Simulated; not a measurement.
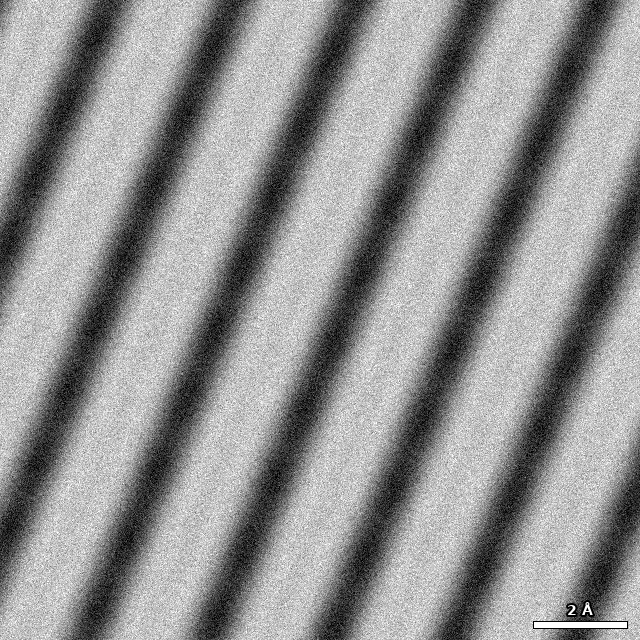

HRTEM-like image of DyTe (F-43m, No. 216). Simulated in the weak-phase-object approximation with neutral-atom potentials: 80 kV, Cs = 10 µm, defocus −78 Å (negative is underfocus), defocus spread 8 Å, aperture 0.92 1/Å. Shot noise was added. Atomic positions: the input geometry of an electronic-structure calculation (not necessarily at equilibrium); the starting structure was generated, so it need not be a known form of this composition.

```cif
data_structure
_symmetry_space_group_name_H-M 'F-43m'
_symmetry_Int_Tables_number 216
_cell_length_a 6.9696
_cell_length_b 6.9696
_cell_length_c 6.9696
_cell_angle_alpha 90.000
_cell_angle_beta 90.000
_cell_angle_gamma 90.000
_cell_volume 338.54
loop_
_atom_site_label
_atom_site_type_symbol
_atom_site_symmetry_multiplicity
_atom_site_Wyckoff_symbol
_atom_site_fract_x
_atom_site_fract_y
_atom_site_fract_z
_atom_site_occupancy
Dy1 Dy 4 a 0.00000 0.00000 0.00000 1
Te1 Te 4 d 0.25000 0.25000 0.75000 1
```

**Along which zone axis is the crystal seen: [111], [110], [221] or [001]? (Directions equivalent by symmetry count as one.)**

[221]. The projected cells are 2.85 × 2.85 Å, 120° for [111]; 4.27 × 4.27 Å, 109° for [110]; 1.64 × 2.60 Å, 108° for [221]; 3.48 × 3.48 Å, 90° for [001], and the image repeats as the [221] one does.

Timing: the calculation behind this (2 atoms in its input, 2 SCF iterations) took 21 s (wall time) on 4 threads (processor not recorded). The program was a development build.
